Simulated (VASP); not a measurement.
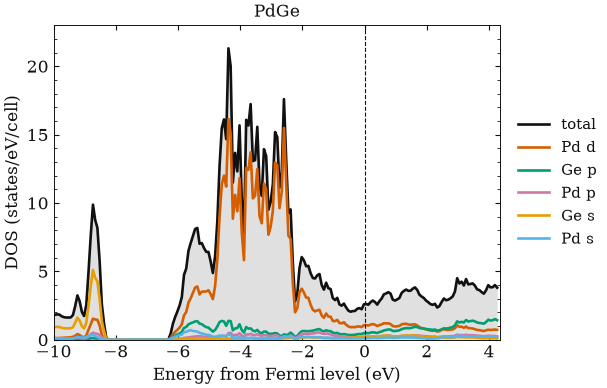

Density of states. Energies are counted from the Fermi level. The partial curves are projected inside the PAW spheres; the rest of the total lies in parts that aren't drawn and between the spheres.

System: PdGe, space group Pnma, 8 atoms in the cell.

```cif
data_structure
_symmetry_space_group_name_H-M 'Pnma'
_symmetry_Int_Tables_number 62
_cell_length_a 5.8669
_cell_length_b 3.5538
_cell_length_c 6.3652
_cell_angle_alpha 90.000
_cell_angle_beta 90.000
_cell_angle_gamma 90.000
_cell_volume 132.71
loop_
_atom_site_label
_atom_site_type_symbol
_atom_site_symmetry_multiplicity
_atom_site_Wyckoff_symbol
_atom_site_fract_x
_atom_site_fract_y
_atom_site_fract_z
_atom_site_occupancy
Ge1 Ge 4 c 0.18507 0.75000 0.07639 1
Pd1 Pd 4 c 0.50397 0.75000 0.81005 1
```

VASP; PBE, VASP PAW PBE potentials, release 64 (Ge_d, Pd), no spin polarisation, no spin-orbit coupling, 6×8×6 k mesh in the self-consistent step, 520 eV cutoff, Gaussian smearing of 0.1 eV.

### What is the density of states at the Fermi level?

It is a metal. The density of states at the Fermi level is about 2.5 per eV and cell (mean within 0.25 eV), or 0.31 per atom.

### Which states dominate at the Fermi level?

By projected weight, the states within 0.3 eV of the Fermi level are Pd d (50 %) and Ge p (23 %).

The density of states was taken on a 9×12×9 mesh with the tetrahedron method. The cell was built by a generator and needn't be a form met in nature.

The VASP run behind this (8 atoms in its input) took 3.6 min on 8 MPI ranks of Intel Xeon Platinum 8488C (Sapphire Rapids). Command: `mpirun -np 8 vasp_std > vasp.out`. The host was shared with other jobs, which can slow a run.
